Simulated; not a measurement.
Structure (in its standard cell), coordinates from a relaxation with DFT PBE, scalar-relativistic, plane waves, PAW; the starting structure was generated, so it need not be a known form of this composition:

```
CELL_PARAMETERS angstrom
5.58757 0.00000 0.00000
0.00000 5.58757 0.00000
0.00000 0.00000 5.58757
ATOMIC_POSITIONS crystal
Pt 0.00000 0.00000 0.00000
Te 0.00000 0.50000 0.00000
Pt 0.00000 0.50000 0.50000
Te 0.00000 0.00000 0.50000
Pt 0.50000 0.00000 0.50000
Te 0.50000 0.50000 0.50000
Pt 0.50000 0.50000 0.00000
Te 0.50000 0.00000 0.00000
```

Predict the [110] zone-axis pattern (80 kV, kinematic, B = 0.3 Å²).

The spots form a centred rectangular net with both shortest vectors at d = 3.23 Å, 70.5° apart. They are -1 1 -1 (weak) and -1 1 1 (weak). The pattern has symmetry 2mm. The lattice centring (F) removes all reflections that break h + k = 2n, h + l = 2n.

Strongest reflections with d > 0.99 Å, one of each family (|F|² from tabulated Gaussian fits of the electron scattering factors, times a small damping for the curvature of the Ewald sphere):

```json
{"hkl": "0 0 2", "d (Å)": "2.794", "I (strongest = 100)": "100"}
{"hkl": "2 -2 0", "d (Å)": "1.976", "I (strongest = 100)": "58"}
{"hkl": "2 -2 2", "d (Å)": "1.613", "I (strongest = 100)": "39"}
{"hkl": "0 0 4", "d (Å)": "1.397", "I (strongest = 100)": "29"}
{"hkl": "2 -2 4", "d (Å)": "1.141", "I (strongest = 100)": "17"}
{"hkl": "1 -1 3", "d (Å)": "1.685", "I (strongest = 100)": "0"}
```

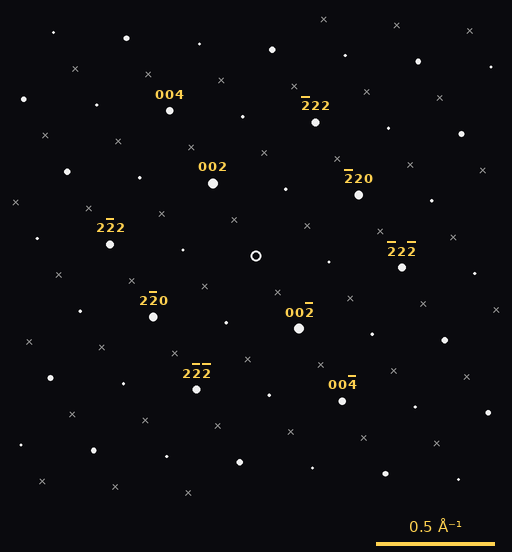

Calculated pattern, seen from the source side with [110] pointing towards the source; crosses mark the places of extinct reflections.

Time and hardware: the PBE cell relaxation behind this (6 atoms in its input) took 3.3 min (wall time) on one thread of Intel Xeon Platinum 8488C (Sapphire Rapids), with a peak memory of 0.73 GiB. The command was `dft run input.yaml --threads 1 --pin off --max-ram 2560MiB --backend cpu --events-out ev --progress --plain --runs-dir out`. The host was shared with other jobs. The program was a development build.
